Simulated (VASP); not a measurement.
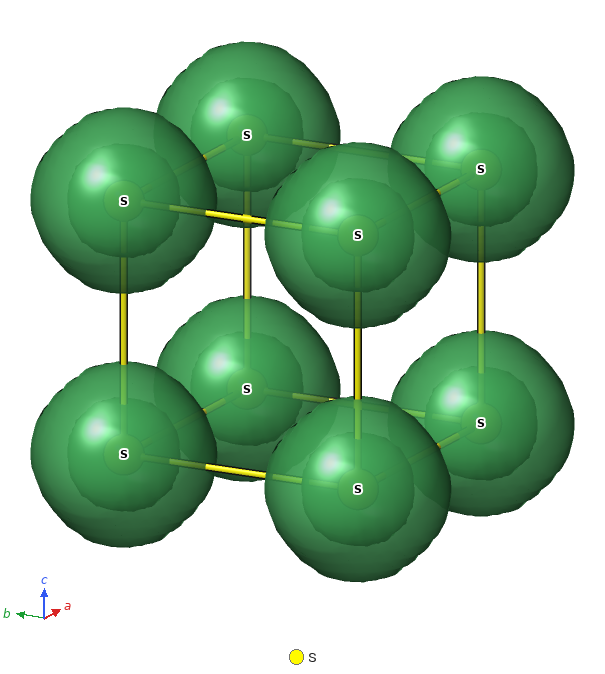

*S. Isosurface of the electron localisation function at 0.8 (green), seen at an oblique angle. Core shells and regions of very low density are left out. Sticks mark near contacts.*

Space group Pm-3m; a generated structure, not necessarily the stable one.

Level of theory: Kohn-Sham DFT of a periodic cell, LDA, VASP PAW LDA potentials, recommended in VASP 6.6.1.

```
S
1.0
     2.53824    0.00000    0.00000
     0.00000    2.53824    0.00000
     0.00000    0.00000    2.53824
S
1
Direct
  0.00000 0.00000 0.00000
```

Question: Describe the localisation domains.

Answer: The ELF exceeds this value in one region wrapped around S (its valence shell), counted in one cell of 1 atoms. Regions shared between cells count once.

Values along some short contacts:
S–S (2.54 Å): the ELF peaks at about 0.85 in the valence shell of S, 0.7 Å from its nucleus, and drops to about 0.50 between the two atoms.

Cost: the LDA single point behind this took 11 s on one MPI rank of Intel Xeon Platinum 8375C (Ice Lake). Launch command: `mpirun -np 1 vasp_std > vasp.out`. The host was shared with other jobs, which can slow a run.
